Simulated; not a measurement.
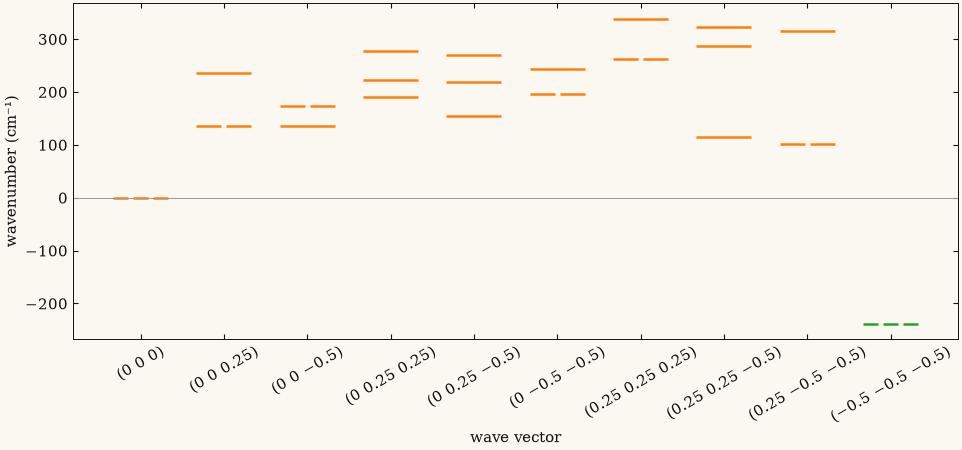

**Figure.** Phonon frequencies at several wave vectors (in fractions of the reciprocal vectors of the given cell) for P, space group Pm-3m (No. 221). Imaginary frequencies are drawn as negative.

Imaginary modes appear at (−0.5 −0.5 −0.5), the softest at 238.2i cm⁻¹, so the structure is dynamically unstable. The highest mode among the wave vectors computed lies at 338.6 cm⁻¹, at (0.25 0.25 0.25).

How it was computed, with an electronic-structure code: harmonic phonon frequencies at the irreducible points of a q mesh with atoms at rest in the given cell, q in fractions of the reciprocal cell vectors, no long-range term at q = 0, imaginary frequencies are negative, the first points where there are many; plane waves with PAW datasets. Level: PBE, no spin polarisation.

```csv
setting,value
wave cutoff,420 eV
k mesh,24×24×24
occupations,Fermi–Dirac
smearing width,0.15 eV
pressure,0 GPa
phonon method,linear response
q mesh,4×4×4
```

Structure:
```
CELL_PARAMETERS angstrom
2.44721 0.00000 0.00000
0.00000 2.44721 0.00000
0.00000 0.00000 2.44721
ATOMIC_POSITIONS crystal
P 0.50000 0.50000 0.50000
```

Limits of the calculation: levels loosely converged; metal sensitive to the k mesh; vibrations at or below zero.

The PBE phonon run behind this needed 21 min of wall time on one thread of Intel Xeon at 2.5 GHz (Skylake/Cascade Lake), with a peak memory of 1.4 GiB. Launch command: `dft run input.yaml --threads 1 --pin off --max-ram 2560MiB --backend cpu --events-out ev --progress --plain --runs-dir out`. The host was shared, so the time is rough. The program was a development build.
